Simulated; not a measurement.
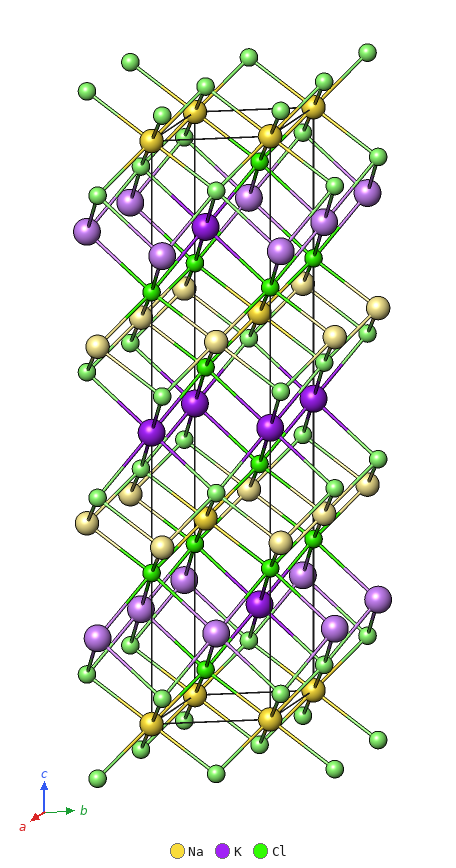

Drawn in the ball-and-stick manner and seen slightly off an axis. The lines enclose the conventional unit cell; boundary atoms appear with their images. Atoms outside the box are added where they are bonded to one inside, in fainter colours.

KNaCl$_{2}$, α-NaFeO₂ type, space group R-3m (No. 166), a = 4.186 Å, b = 4.186 Å, c = 21.067 Å, α = 90.00°, β = 90.00°, γ = 120.00°. The initial geometry was a structure type filled with these elements by a generator (whether the compound takes this form wasn't checked). The cell was then strained or its atoms displaced on purpose. It went into a calculation with the program.

This one geometry was computed with an electronic-structure code (DFT, plane waves, PAW) at three levels of theory: PBE, r2SCAN and HSE06. It was relaxed with r2SCAN and then strained.

How does the band gap change with the level of theory?

PBE: a gap of 5.06 eV, direct; r2SCAN: a gap of 5.76 eV, direct; HSE06: a gap of 6.40 eV, direct.

Collect the results in a table.

| level | cutoff (eV) | k-mesh of the run's cell | gap (eV) | pressure (GPa) |
| --- | --- | --- | --- | --- |
| PBE | 420 | 8×8×8 | 5.06 | 0.7 |
| r2SCAN | 500 | 8×8×8 | 5.76 | -0.3 |
| HSE06 | 420 | 6×6×6 | 6.40 | 0.3 |

Gaps are taken on the k-mesh, the band path or extra points of each run.

Wall time of the runs with 4 atoms in the input: PBE single point, 2.1 s; r2SCAN single point, 5.9 s; HSE06 single point, 1.8 min. They ran on 4 threads of Arm Neoverse V2. Launch command: `dft run input.yaml --threads 4 --pin off --max-ram 3686MiB --backend cpu --events-out ev --progress --plain --runs-dir out`. The times give a sense of scale, and aren't a controlled comparison. The hosts were shared, and the program was a development build.
